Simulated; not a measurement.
Structure (in its standard cell), the end point of a relaxation with DFT PBE, scalar-relativistic, plane waves, PAW; the starting structure was generated, so it need not be a known form of this composition:

```cif
data_structure
_symmetry_space_group_name_H-M 'I4/mmm'
_symmetry_Int_Tables_number 139
_cell_length_a 3.5340
_cell_length_b 3.5340
_cell_length_c 8.8313
_cell_angle_alpha 90.000
_cell_angle_beta 90.000
_cell_angle_gamma 90.000
_cell_volume 110.30
loop_
_atom_site_label
_atom_site_type_symbol
_atom_site_symmetry_multiplicity
_atom_site_Wyckoff_symbol
_atom_site_fract_x
_atom_site_fract_y
_atom_site_fract_z
_atom_site_occupancy
Ti1 Ti 4 e 0.00000 0.00000 0.33308 1
Sb1 Sb 2 a 0.00000 0.00000 0.00000 1
```

> What does the kinematic electron diffraction pattern along [101] look like at 100 kV (B = 0.8 Å²)?

The spots form a rectangular net whose two shortest vectors correspond to d = 3.28 Å and 1.77 Å, 90.0° apart. They are 1 0 -1 and 0 2 0. The pattern has symmetry 2mm. The lattice centring (I) removes all reflections that break h + k + l = 2n.

Strongest reflections with d > 0.80 Å, one of each family (|F|² from tabulated Gaussian fits of the electron scattering factors, times a small damping for the curvature of the Ewald sphere):

| hkl | d (Å) | I (strongest = 100) |
| --- | --- | --- |
| 0 2 0 | 1.767 | 100 |
| 3 0 -3 | 1.094 | 27 |
| 3 2 -3 | 0.930 | 15 |
| 0 4 0 | 0.884 | 12 |
| 1 0 -1 | 3.281 | 9 |
| 2 0 -2 | 1.641 | 3 |

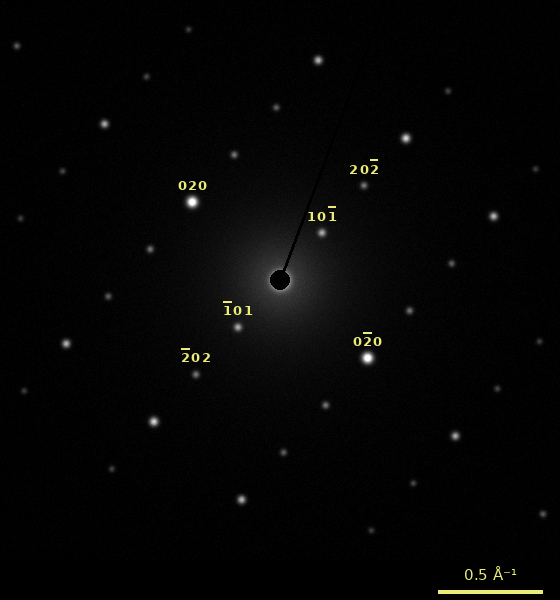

Calculated pattern, seen from the source side with [101] pointing towards the source.

Run time: the PBE cell relaxation behind this (3 atoms in its input) took 7.3 min of wall time on one thread of Arm Neoverse V2, with a peak memory of 0.95 GiB. The command was `dft run input.yaml --threads 1 --pin off --max-ram 2560MiB --backend cpu --events-out ev --progress --plain --runs-dir out`. The host was shared, so the time is rough. The program was a development build.
